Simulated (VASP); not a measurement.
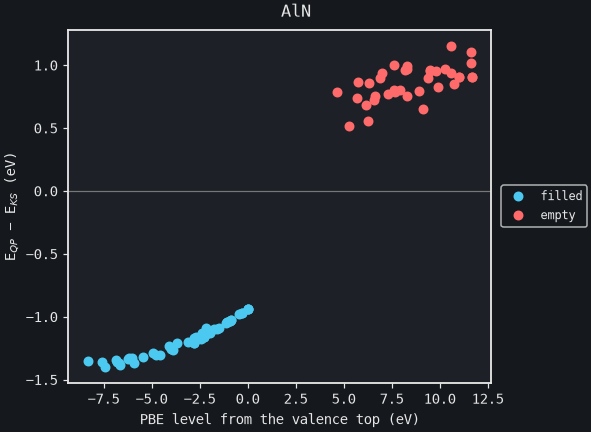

Quasiparticle corrections against the Kohn-Sham levels, at the k points for which they were computed.

System: AlN, space group Fm-3m (No. 225), 2 atoms in the cell, rocksalt type.

VASP 6.6.1; G0W0 on PBE, plane waves, PAW, 6×6×6 k mesh, 500 eV cutoff, Gaussian smearing of 0.01 eV.

Question: What are the Kohn-Sham and quasiparticle gaps on the mesh?

Answer: The gap on the mesh goes from 4.65 eV in PBE to 6.37 eV, an opening of 1.72 eV.

Question: Would a rigid shift of the empty bands (a scissor) do within 3 eV of the edges?

Answer: A rigid shift does only roughly: within 3 eV of the edges the corrections spread by 0.3 eV among the filled and 0.5 eV among the empty levels.

Question: How is the correction shared between the two band edges?

Answer: The valence top moves by −0.93 eV and the conduction bottom by +0.78 eV.

These values hold for 121 empty bands and a screening cutoff of 220 eV on this mesh, not for the basis limit.

Timing: the VASP run behind this (2 atoms in its input) took 5.3 min on one MPI rank of Intel Xeon Platinum 8488C. The command was `mpirun -np 1 vasp_std`. The host was shared with other jobs.
